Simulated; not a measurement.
# Density-of-states calculation of RbHoS2

RbHoS2 (4 atoms in the cell), computed with DFT PBE, scalar-relativistic, plane waves, PAW, no spin polarisation.

It belongs to a series of runs on one base structure; here: no spin, no U: the state that is screened.

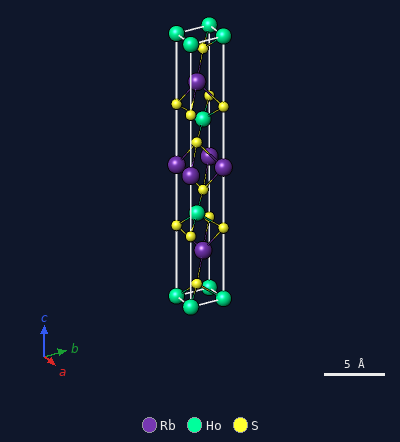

*The structure (ball-and-stick view of the cell 3 times as large as that of the calculation, set on its symmetry axes, seen slightly off an axis).*

Near neighbours in the crystal (not all of them lie inside the picture): Rb has 6 S at 3.30 Å; Ho has 6 S at 2.76 Å; S has 3 Ho at 2.76 Å and 3 Rb at 3.30 Å.

## Input
```yaml
crystal:
  lattice:
    - [2.0236378298, 1.1683478458, 7.5760417926]
    - [-2.0236378298, 1.1683478458, 7.5760417926]
    - [0.0, -2.3366956915, 7.5760417926]
  atoms:
    - { symbol: Rb, position: [0.5, 0.5, 0.5] }
    - { symbol: Ho, position: [0.0, 0.0, 0.0] }
    - { symbol: S, position: [0.2690792175, 0.2690792175, 0.2690792175] }
    - { symbol: S, position: [0.7309207825, 0.7309207825, 0.7309207825] }
basis:
  ecutwfc: 420
  ecutrho_ratio: 4
kpoints:
  mp_grid: { grid: [4, 4, 4] }
hamiltonian:
  xc: pbe
scf:
  occupations: { method: gaussian, width: 0.05 }
  n_extra_bands: 21
output:
  forces: true
  stress: true
  eigenvalues: true
  populations: true
  hubbard: { sites: [{ species: Ho, l: f }] }
  dos: { projected: true, de: 0.02 }
  write_density: true
  write_potential: true
  elf: true
  volumetric_format: npy
```

Launch command:
```bash
dft run input.yaml --threads 4 --pin off --max-ram 6144MiB --backend cpu --events-out ev --progress --plain --runs-dir out
```

## What the program printed
```
basis.fft_grid_basis auto: the FFT boxes are laid along the combinations [[1, -1, 0], [0, 1, 0], [0, -1, 1]] of the cell's own vectors, 4.047, 7.928 and 4.047 Å long. The dense box has 30×54×30 points. Along the cell's own vectors, as sized, it would have 54×54×54, 3.24 times as many. Of the 12 symmetry operations that the crystal satisfies within crystal.symmetry.tolerance (time reversal apart; of a slab, those that keep its plane) the dense box along the cell's own vectors carries 12, and the one as laid loses 8 of those. basis.fft_grid_basis: typed keeps the cell's own vectors: state it where this run's energies or levels are differenced outside the engine with another run's, or held beside a run that keeps those vectors. Those combinations have planes normal to reciprocal vector 3, as the cell's own vectors have. Each planar average written beside output.write_density, output.write_potential has a row for each plane of the box: 30. The volumetric files lie along those combinations, not along the cell's own vectors: a cube or XSF file states them, and fields.json those of NumPy files.
Ho: projections on atomic orbitals take those of the free atom [Kr 4d10] 4f11 5s2 5p6 5d0 6s2, of charge +0.00 (hamiltonian.pseudopotentials.projection_atoms); the dataset's partial waves leave at most 4.5e-4 of an orbital's norm unspanned inside its sphere
scf.n_extra_bands = 21 over 21 filled bands (N_el = 42.0): the run solves 42 bands
Engine: dft, x86_64-unknown-linux-gnu
Pseudopotentials: kind: paw
Pseudopotential: Rb, paw, valence charge 9, recommended cutoff 420 eV (normal), Rb.paw
Pseudopotential: Ho, paw, valence charge 21, recommended cutoff 420 eV (normal), Ho.paw
Pseudopotential: S, paw, valence charge 6, recommended cutoff 420 eV (normal), S.paw
Functional definition: PBE
  parameter kappa = 0.804
  parameter beta = 0.06672455060314922
  exchange = pbe_x(kappa = kappa, mu = beta*pi^2/3)
  correlation = pbe_c(beta = beta)
Crystal: 4 atoms, lattice volume = 107.473 Å³
Basis set: ecut = 420 eV, 2089 PW (Γ), FFT grids on a1−a2, a2, −a2+a3, exchange–correlation on 60×108×60 points (8 copies of the dense FFT grid, shifted against one another)
Bands: 42, of which v1, the nominal top of the filled ones, is band 21 counted from 1 (20 counted from 0)
Symmetry: 12 space group operations
Space group: R-3m (ITA 166), of the structure as read, at distance tolerance 4.8e-5 Å
k-points: 13 of 64
Non-local potential: Rb, projectors of the file, l = 0: 3, l = 1: 2, l = 2: 2
Non-local potential: Ho, projectors of the file, l = 0: 3, l = 1: 2, l = 2: 2, l = 3: 3
Non-local potential: S, projectors of the file, l = 0: 2, l = 1: 2, l = 2: 2
PAW form: soft (Blöchl's): semilocal exchange-correlation on the pseudo side does not see the compensation charge
PAW one-centre angular grid: Rb, 110 points (default); XC on 64 Gauss nodes
PAW one-centre angular grid: Ho, 590 points (default); XC on 64 Gauss nodes
PAW one-centre angular grid: S, 110 points (default); XC on 64 Gauss nodes
Initial density: superposition of atomic densities (neutral atoms: chi_scale 0, normalization atom), corrected by the library's trained network
Initial wavefunctions: pseudopotential atomic-orbital guess
Functional: x = pbe(κ = 0.804, μ = 0.2195149727645171), c = pbe(β = 0.06672455060314922)
SCF iter   1: F=—  HF=-16394.736060 eV  |F-HF|=—  |Δ(HF+E_count)|=         —  Δρ=1.44e-2  dr2=2.33e-1  ethr=1.77e-3  ⟨swp⟩=5.8  Hψ=2507  notcnv=0  defer=125
preconditioner: auto → LDOS  [metal: Δε(μ)=0.007 eV  Ē_g=14.374 eV  σ=0.050 eV  W_gap=0.08  n_scr=28 (ndim 8)  ℏωp=22.1 eV  f_vac=0.046  D(μ)=42.56/eV (n_scr^D=1112)  β→1.0]
SCF iter   2: F=—  HF=-16394.786880 eV  |F-HF|=—  |Δ(HF+E_count)|=   5.08e-2  Δρ=2.26e-2  dr2=1.54e-1  ethr=5.54e-4  ⟨swp⟩=1.9  Hψ=689  notcnv=0  defer=165  recentre
SCF iter   3: F=—  HF=-16394.931034 eV  |F-HF|=—  |Δ(HF+E_count)|=   1.44e-1  Δρ=4.66e-2  dr2=6.31e-1  ethr=3.67e-4  ⟨swp⟩=2.0  Hψ=441  notcnv=0  defer=167
SCF iter   4: F=—  HF=-16394.773172 eV  |F-HF|=—  |Δ(HF+E_count)|=   1.58e-1  Δρ=1.77e-2  dr2=1.21e-1  ethr=3.67e-4  ⟨swp⟩=1.6  Hψ=533  notcnv=0  defer=166
SCF iter   5: F=—  HF=-16394.745674 eV  |F-HF|=—  |Δ(HF+E_count)|=   2.75e-2  Δρ=1.15e-2  dr2=6.64e-2  ethr=2.88e-4  ⟨swp⟩=1.6  Hψ=539  notcnv=0  defer=167
SCF iter   6: F=—  HF=-16394.752525 eV  |F-HF|=—  |Δ(HF+E_count)|=   6.85e-3  Δρ=1.70e-2  dr2=8.49e-2  ethr=1.58e-4  ⟨swp⟩=1.5  Hψ=388  notcnv=0  defer=167
SCF iter   7: F=—  HF=-16394.742556 eV  |F-HF|=—  |Δ(HF+E_count)|=   9.97e-3  Δρ=6.77e-3  dr2=1.49e-2  ethr=1.58e-4  ⟨swp⟩=1.0  Hψ=379  notcnv=0  defer=167
SCF iter   8: F=—  HF=-16394.742885 eV  |F-HF|=—  |Δ(HF+E_count)|=   3.29e-4  Δρ=5.55e-3  dr2=9.88e-3  ethr=3.54e-5  ⟨swp⟩=1.0  Hψ=379  notcnv=0  defer=167
SCF iter   9: F=—  HF=-16394.741617 eV  |F-HF|=—  |Δ(HF+E_count)|=   1.27e-3  Δρ=1.42e-3  dr2=1.72e-3  ethr=2.35e-5  ⟨swp⟩=1.5  Hψ=395  notcnv=0  defer=167
SCF iter  10: F=—  HF=-16394.741511 eV  |F-HF|=—  |Δ(HF+E_count)|=   1.06e-4  Δρ=2.10e-4  dr2=1.84e-5  ethr=4.10e-6  ⟨swp⟩=1.0  Hψ=379  notcnv=0  defer=167
SCF iter  11: F=—  HF=-16394.741521 eV  |F-HF|=—  |Δ(HF+E_count)|=   1.03e-5  Δρ=1.03e-3  dr2=1.14e-3  ethr=4.38e-8  ⟨swp⟩=2.0  Hψ=663  notcnv=0  defer=167
SCF iter  12: F=—  HF=-16394.741534 eV  |F-HF|=—  |Δ(HF+E_count)|=   1.30e-5  Δρ=1.21e-3  dr2=1.57e-3  ethr=4.38e-8  ⟨swp⟩=1.1  Hψ=380  notcnv=0  defer=167
SCF iter  13: F=—  HF=-16394.741479 eV  |F-HF|=—  |Δ(HF+E_count)|=   5.53e-5  Δρ=4.41e-4  dr2=2.30e-4  ethr=4.38e-8  ⟨swp⟩=2.0  Hψ=658  notcnv=0  defer=167
SCF iter  14: F=—  HF=-16394.741470 eV  |F-HF|=—  |Δ(HF+E_count)|=   9.39e-6  Δρ=1.45e-4  dr2=2.60e-5  ethr=4.38e-8  ⟨swp⟩=2.0  Hψ=436  notcnv=0  defer=167
SCF iter  15: F=—  HF=-16394.741469 eV  |F-HF|=—  |Δ(HF+E_count)|=   5.68e-7  Δρ=4.68e-5  dr2=3.47e-6  ethr=4.38e-8  ⟨swp⟩=1.0  Hψ=379  notcnv=0  defer=167
SCF iter  16: F=—  HF=-16394.741469 eV  |F-HF|=—  |Δ(HF+E_count)|=   2.50e-7  Δρ=8.01e-5  dr2=8.15e-6  ethr=8.26e-9  ⟨swp⟩=2.0  Hψ=448  notcnv=0  defer=167
SCF iter  17: F=—  HF=-16394.741469 eV  |F-HF|=—  |Δ(HF+E_count)|=   1.78e-7  Δρ=1.24e-4  dr2=6.01e-6  ethr=8.26e-9  ⟨swp⟩=1.0  Hψ=379  notcnv=0  defer=167
SCF iter  18: F=—  HF=-16394.741469 eV  |F-HF|=—  |Δ(HF+E_count)|=   5.21e-7  Δρ=5.84e-5  dr2=1.31e-6  ethr=8.26e-9  ⟨swp⟩=1.0  Hψ=402  notcnv=0  defer=167
SCF iter  19: F=—  HF=-16394.741469 eV  |F-HF|=—  |Δ(HF+E_count)|=   8.92e-8  Δρ=1.95e-5  dr2=4.55e-7  ethr=3.13e-9  ⟨swp⟩=1.0  Hψ=379  notcnv=0  defer=167
SCF iter  20: F=—  HF=-16394.741469 eV  |F-HF|=—  |Δ(HF+E_count)|=   1.81e-8  Δρ=1.58e-5  dr2=2.60e-7  ethr=1.08e-9  ⟨swp⟩=1.0  Hψ=379  notcnv=0  defer=167
SCF iter  21: F=-16394.741469 eV  HF=-16394.741469 eV  |F-HF|=4.50e-8  |Δ(HF+E_count)|=   1.21e-8  Δρ=9.65e-6  dr2=9.53e-8  ethr=2.38e-10  ⟨swp⟩=14.7  Hψ=4313  notcnv=0
SCF 1 converged in 21 iterations: F = -16394.741469 eV  dr2 = 9.53e-8
  greatest PAW one-centre occupation: 0.994 electrons in one spin orbital (limit 2), on the Ho atom at site 1 (counted from 0), in its partial waves of l = 0
```

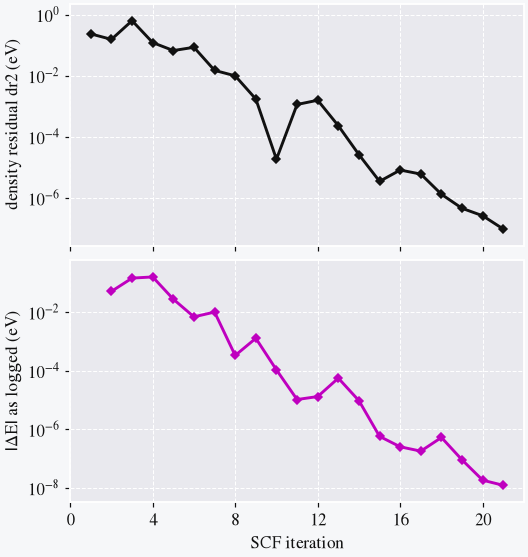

*Convergence of the self-consistent field: density residual dr2 and size of the energy change against the SCF iteration.*

The residual falls unevenly and jumps up by a factor of two or more 3 times on the way down.

```
SCF converged after 21 iterations
Free energy (F): -16394.741469 eV
Harris-Foulkes:  -16394.741469 eV  (|F-HF|=4.50e-8)
Internal energy: -16394.694082 eV  (E = F + TS)
E sigma→0 (E₀):  -16394.717776 eV
Entropy (-TS):   -0.047386 eV (-11.847 meV/atom)
Fermi energy:    7.091858 eV
--- Per-component energies (eV) ---
  E_band       = -107.630462
  E_kinetic    = 780.572633
  E_local      = -5942.546868  (includes V_loc(G=0)·N_el)
  E_nonlocal   = 860.319016
  E_hartree    = 2495.752698
  E_xc         = -522.112049
  E_vxc        = -538.558273  (∫ρ·V_xc dr)
  E_paw        = -10822.167089  (= ΣΔE_a)
  E_vpaw       = -258.948970  (= ΣTr[D̂ρ^β])
  E_aug_tail   = 0.000039  (compensation charges beyond the density's cutoff)
  E_ewald      = -3244.512462
  E_smearing   = -0.047386  (= −TS)
  E_closure    = 0.000000  (closes the sum)
  Σ components = -16394.741469   (vs F -16394.741469, Δ=0.00e0)
--- Forces (eV/Å), atoms counted from 1 ---
  atom   1  Rb     0.00000000     0.00000000    -0.00000000
  atom   2  Ho    -0.00000000     0.00000000    -0.00000000
  atom   3  S     -0.00000000     0.00000000     0.13098513
  atom   4  S      0.00000000    -0.00000000    -0.13098513
  max |Σ_I F_I| component: 2.78e-17 eV/Å
--- Stress (GPa, compression-positive) ---
        0.769185       0.000000      -0.000000
        0.000000       0.769185       0.000000
       -0.000000       0.000000       0.852887
  P = ⅓ Tr σ = 0.7971 GPa (7.971 kbar)
--- Band table (eV; the first three rows and the last of 13) ---
  k-point 0: bands = ["-38.9086", "-19.3200", "-14.2043", "-14.0545", "-14.0545", "-4.8250", "-4.5233", "-3.2513", "-3.2513", "-2.7997", "3.7503", "5.1122", "5.1122", "5.9053", "6.0913", "6.0913", "6.9690", "6.9690", "6.9724", "7.0513", "7.4173", "7.5038", "7.5038", "10.0679", "10.9116", "11.0270", "11.0270", "12.5496", "12.6847", "12.6847", "13.4211", "14.4924", "14.4924", "16.1409", "16.1409", "16.3135", "16.9200", "16.9200", "17.6754", "19.3333", "19.3333", "19.5667"]
  k-point 1: bands = ["-38.9054", "-19.2947", "-14.1808", "-14.1654", "-14.0776", "-4.5760", "-4.4088", "-3.4197", "-3.3196", "-3.0051", "4.2122", "4.7187", "5.0738", "5.2465", "5.8769", "5.9607", "6.9440", "6.9679", "6.9935", "7.0471", "7.0935", "7.2438", "7.2463", "10.3540", "11.1745", "12.0550", "12.1107", "12.4566", "12.8499", "13.2550", "14.0367", "14.9194", "14.9345", "15.4135", "16.0176", "16.5375", "17.6082", "18.2037", "18.4266", "19.5247", "19.6094", "19.9093"]
  k-point 2: bands = ["-38.9021", "-19.2692", "-14.2861", "-14.1420", "-14.1004", "-4.6236", "-3.9592", "-3.5571", "-3.3863", "-3.2283", "3.8276", "4.5915", "5.3593", "5.3698", "5.4237", "5.6524", "6.9055", "6.9407", "6.9532", "6.9923", "7.0893", "7.1247", "7.1716", "9.9783", "11.0787", "12.6981", "13.0662", "13.2638", "14.0146", "14.3008", "14.3181", "14.7282", "14.8081", "15.6465", "17.0294", "17.2810", "17.7466", "18.3192", "18.4611", "18.8091", "19.0868", "19.1752"]
  k-point 12: bands = ["-38.9087", "-19.3201", "-14.2037", "-14.0545", "-14.0545", "-5.1010", "-4.0264", "-3.2514", "-3.2514", "-3.0599", "4.2271", "5.1633", "5.1633", "5.2779", "6.0306", "6.0306", "6.9683", "6.9683", "6.9724", "7.0430", "7.2206", "7.4534", "7.4534", "10.9194", "11.0205", "11.1447", "11.1447", "12.1982", "13.2131", "13.5702", "13.5702", "13.7154", "13.7154", "14.7211", "14.7211", "17.1830", "18.0021", "18.6305", "18.7377", "18.7377", "19.5717", "19.8182"]
--- Löwdin populations: 4 sites ---
  site symbol       q [e]
     0     Rb      8.2061
     1     Ho     20.8764
     2      S      6.3995
     3      S      6.3995
  spilling = 0.002821 (of n_electrons = 42.000000)
--- Occupation matrices: 1 shell (Löwdin-built; ε = 2.00e-2, provisional) ---
  Ho1 f_4F: site group D3d (-3m)
  Ho1 f_4F -      Tr n = 5.2908  λ = 0.553 0.607 0.684 0.684 0.920 0.920 0.922  [z3 0.99 (T1u 0.55) A2u(1.00) | y(3x2-y2) 0.99 (A2u 0.55) A2u(1.00) | 2× z(x2-y2) 0.48 (T1u 0.96) Eu(1.00) | 3× x(x2-3y2) 0.33 (T2u 0.97) Eu(0.67)]
  Tr n, λ and their labels are of the run-group-symmetrised matrices; stabiliser: 24 of 24 elements of G0×{1,Θ} (closed), max defect 4.3e-15 at τ = 4.2e-3
```

## File populations.tsv
```
# site	symbol	l	j	q
# orbitals = lowdin
# n_electrons = 42.000000
# spilling = 0.002821
# projection_atom_Ho: [Kr 4d10] 4f11 5s2 5p6 5d0 6s2
0	Rb	0_4S	-	1.948435
0	Rb	0_5S	-	0.290592
0	Rb	1_4P	-	5.967054
1	Ho	0_5S	-	1.977074
1	Ho	0_6S	-	0.414039
1	Ho	1_5P	-	5.985527
1	Ho	2_5D	-	1.918085
1	Ho	3_4F	-	10.581674
2	S	0_3S	-	1.644506
2	S	1_3P	-	4.755010
3	S	0_3S	-	1.644506
3	S	1_3P	-	4.755010
```

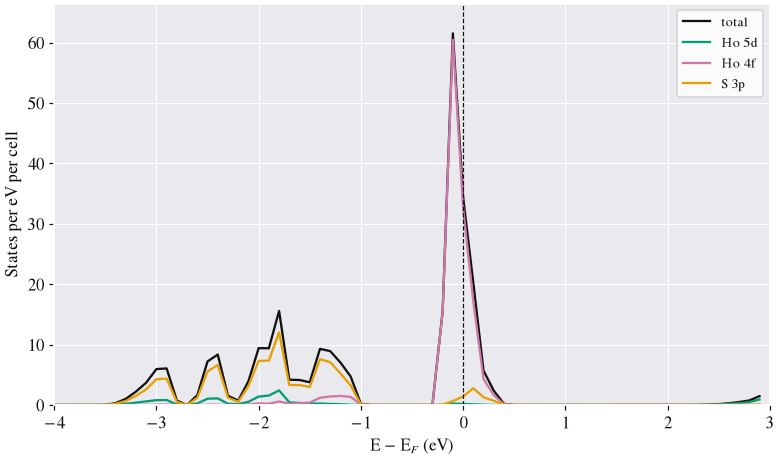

*Density of states (projected on Löwdin-orthogonalised atomic shells), with energies from the Fermi level.*

There are states at the Fermi level: a metal at this level of theory.

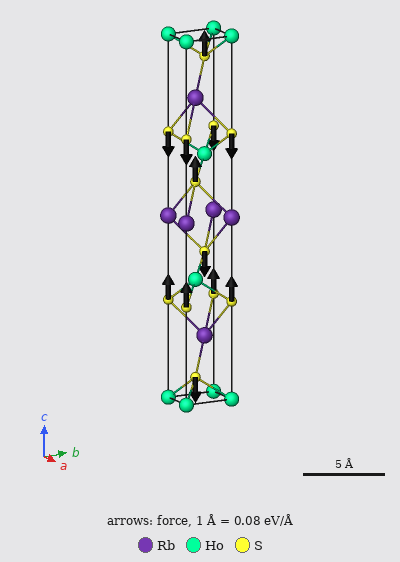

*Forces on the atoms as black arrows (ball-and-stick view of the cell 3 times as large as that of the calculation, set on its symmetry axes, seen slightly off an axis).*

The largest act on S3, S4 (0.13 eV/Å). Atoms are counted from 1 in the order of the input and aren't labelled in the picture. The geometry is not a stationary point of this energy.

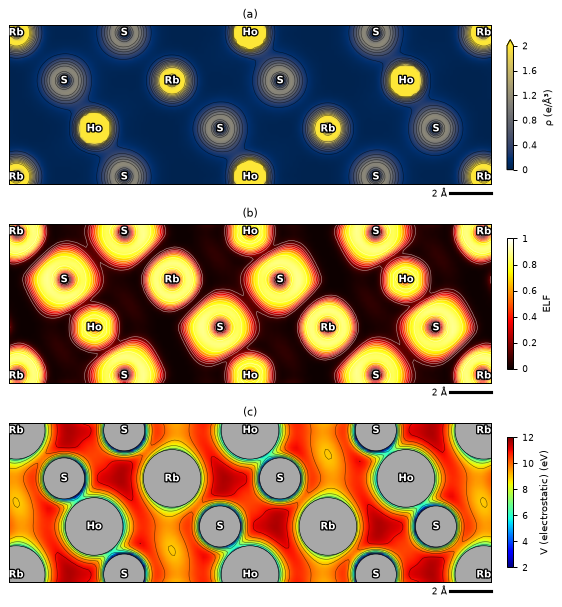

*(a) valence charge density (pseudo); (b) electron localisation function; (c) electrostatic potential energy of an electron on the (110) plane of the conventional cell. Grey discs, where drawn, cover atomic cores.*

The section cuts through Rb, Ho and S sites. Ho–S (2.76 Å): ρ is about 0.3 e/Å³ halfway; the ELF is about 0.25 at the midpoint; a polar contact without a shared pair, in a metal. Rb–S (3.30 Å): ρ at the midpoint is about 0.09 e/Å³; the ELF peaks at about 0.85 in the valence shell of S, 0.9 Å from its nucleus, and drops to about 0.05 between the two atoms (no shared pair; the contact is polar). Away from the nuclei the density in this plane falls to 0.008 e/Å³ at its lowest. The strong features right at Rb and Ho lie inside the PAW spheres (semicore, d or f shells) and say nothing about bonding. Outside the cores the potential energy rises away from the atoms and is highest about 2.3 Å from the nearest atoms; outside the discs it spans about 9 eV, and its zero is arbitrary. In a PAW calculation such maps are meaningful between the atoms, not at the nuclei.

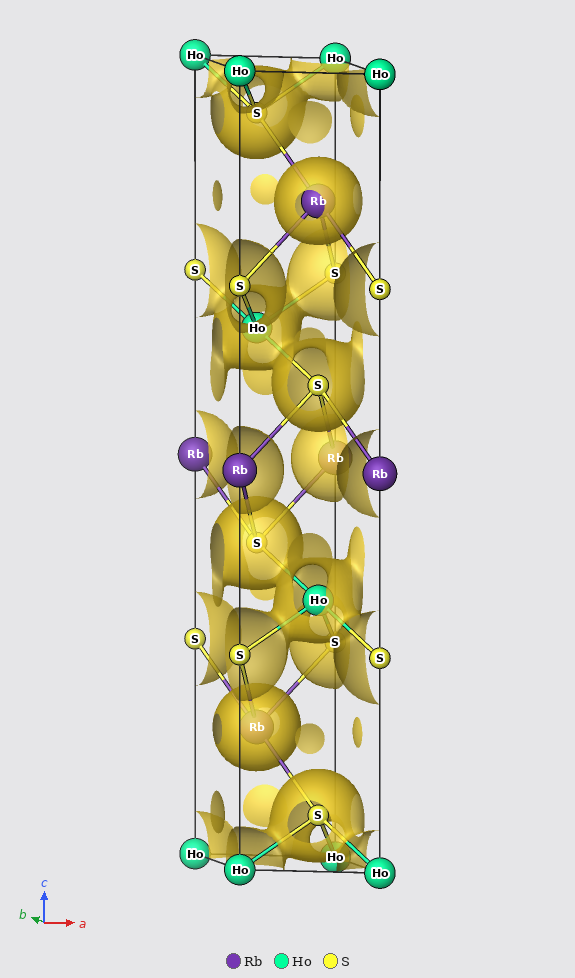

*Isosurface of the valence pseudo-density at 0.2 e/Å³ (yellow), seen slightly off an axis. Sticks mark near contacts. The outline is the cell set on symmetry axes.*

At this value the density is joined into sheets; it holds about 85 % of the electrons treated as valence (semicore included). It is pinched off along the Rb–S (3.30 Å) contacts. On the grid the lowest density along these lines, outside the cores, is 0.29 e/Å³ (Ho–S, 2.76 Å) and 0.09 e/Å³ (Rb–S, 3.30 Å).

## Summary

| quantity | value |
| --- | --- |
| outcome | converged |
| space group (tolerance 0.01 Å) | R-3m (166) |
| electrons treated | 42 |
| free energy | −16394.7415 eV |
| Fermi energy | 7.092 eV |
| gap on the k-point mesh | none (metallic) |
| pressure | 0.80 GPa |
| largest force (length of the vector) | 0.131 eV/Å |
| hardware | 4 threads of AMD EPYC (Zen 5), 16 GiB of memory available, shared host |
| wall time | 1.1 s (CPU time 3.3 s) |
| peak memory | 0.52 GiB |

The f shell of Ho is treated without spin polarisation, U or a localised state, so a metallic result may be an artefact of the set-up.
